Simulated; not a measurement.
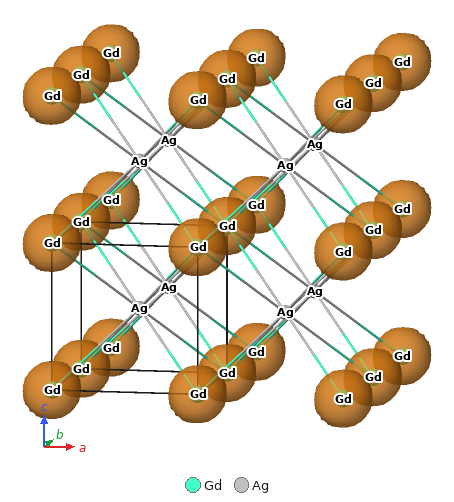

Figure 1: GdAg. Isosurface of the spin density (up minus down) at +1 e/Å³ (orange), seen slightly off an axis. Sticks mark near contacts.

Space group Pm-3m; a generated structure, not necessarily the stable one; built by placing these elements on a known structure type; spin-polarised.

All numbers below come from an electronic-structure code, DFT PBEsol, scalar-relativistic, plane waves, PAW.

The density is the valence pseudo-density of a PAW calculation; it isn't the true density close to the nuclei.

**Where is the spin, and how is it ordered?**

The spin density sits on Gd: +7.0 μB in one cell of 2 atoms: parallel moments, as they must be, since the calculation's own cell holds one magnetic site. The cell of the calculation (2 atoms) carries 7.2 μB of net spin moment.

The PBEsol cell relaxation behind this (2 atoms in its input) took 3.7 s of wall time on 8 threads of Intel Xeon 6975P-C (Granite Rapids), with a peak memory of 0.47 GiB. The host was shared, and the program was a development build.
